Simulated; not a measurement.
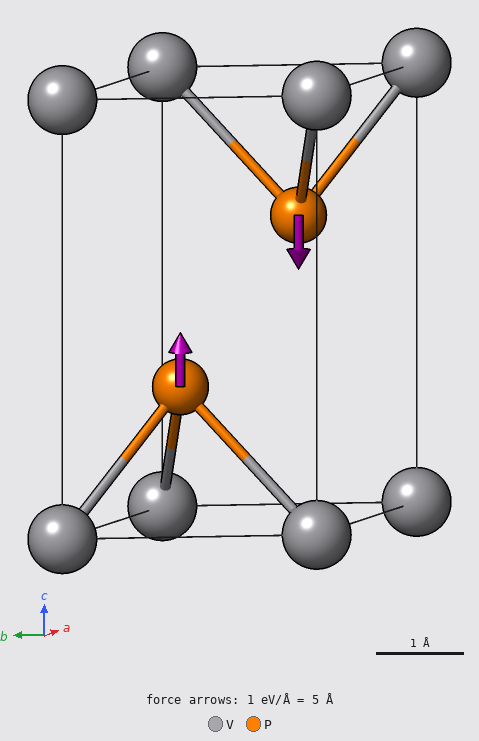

A changed version of solid VP2 (built on the CdI2 type), with the computed forces as purple arrows. Besides, the cell is strained by −1.0 % along c and none across it (volume −1.0 %). A ball-and-stick model of the cell of the calculation, seen from a free direction.

These are results of an electronic-structure code, DFT PBEsol, scalar-relativistic, plane waves, PAW, not measurements. Settings: plane-wave cutoff 420 eV; k-point mesh 12 × 12 × 6; occupations gaussian; smearing width 0.05 eV; collinear spin.

### Describe the distortion and the response.

The atoms keep their fractional coordinates. No relaxation follows. Energy change: +1.8 meV per atom. The pressure goes from 0.0 to 2.2 GPa. The principal stresses (compression positive) are 4.6 GPa along c and 1.0 GPa across it. The largest forces, 0.13 eV/Å, act on 2 P atoms of the calculation's cell. It is metallic before and after. Near-neighbour distances before and after: P–V 2.373 → 2.362 Å. The space group stays P-3m1 (No. 164).

Wall times with 3 atoms in the input: PBEsol single point, 5.4 s; PBEsol cell relaxation, 45 s. They ran on 4 threads of Arm Neoverse N1. The times give a sense of scale, and aren't a controlled comparison. The hosts were shared with other jobs. The program was a development build.
